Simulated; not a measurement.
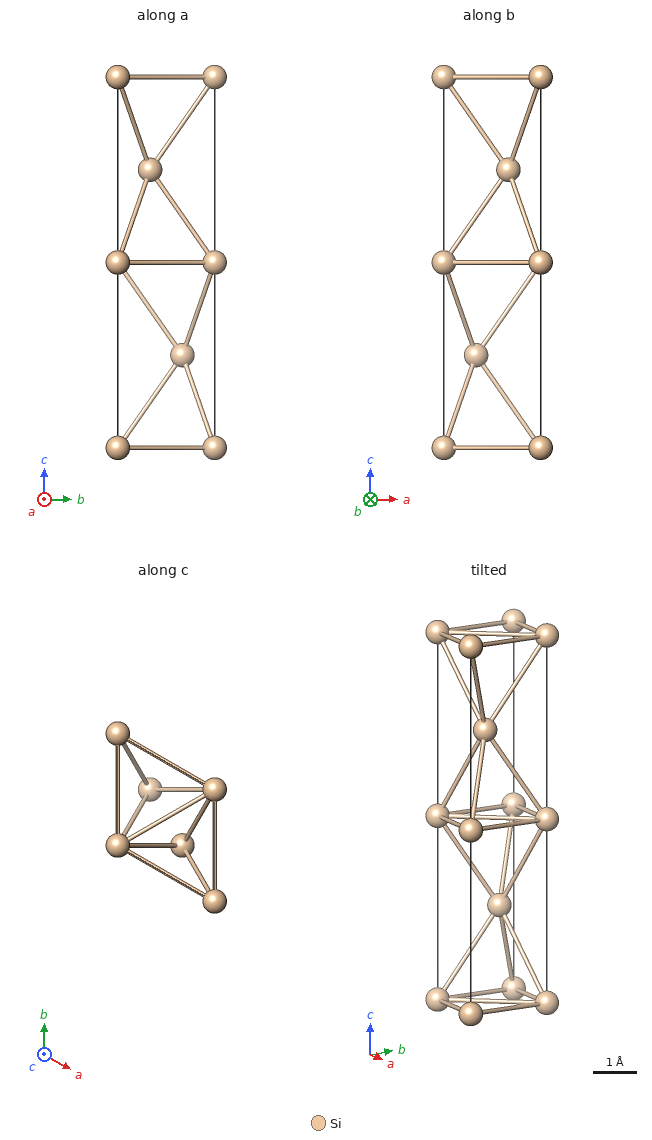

Crystal structure, ball-and-stick style, seen along the a axis, along the b axis, along the c axis and slightly off an axis. The wireframe shows the conventional unit cell.

Lattice parameters: a = 2.6204 Å, b = 2.6204 Å, c = 8.6870 Å, α = 90.000°, β = 90.000°, γ = 120.000°.

**Reconstruct the structure as a CIF with its space group and independent sites.**

```cif
data_structure
_symmetry_space_group_name_H-M 'P 63/m m c'
_symmetry_Int_Tables_number 194
_cell_length_a 2.6204
_cell_length_b 2.6204
_cell_length_c 8.6870
_cell_angle_alpha 90.000
_cell_angle_beta 90.000
_cell_angle_gamma 120.000
_cell_volume 51.66
loop_
_atom_site_label
_atom_site_type_symbol
_atom_site_symmetry_multiplicity
_atom_site_Wyckoff_symbol
_atom_site_fract_x
_atom_site_fract_y
_atom_site_fract_z
_atom_site_occupancy
Si1 Si 2 a 0.0000 0.0000 0.0000 1
Si2 Si 2 c 0.3333 0.6667 0.2500 1
```

Its origin is a structure type filled with this element by a generator (whether the element takes this form wasn't checked). Earlier steps of the study may have refined or changed the cell and positions. The program was used for an electronic-structure calculation on it.

At this level of theory the cell isn't at rest (compressed, at 9 GPa), so its distances can differ from those at equilibrium, the more so the softer the solid.

The PBEsol equation of state behind this (4 atoms in its input) took 4.1 s (wall time) on 2 threads of Arm Neoverse N1. The host was shared, and the program was a development build.
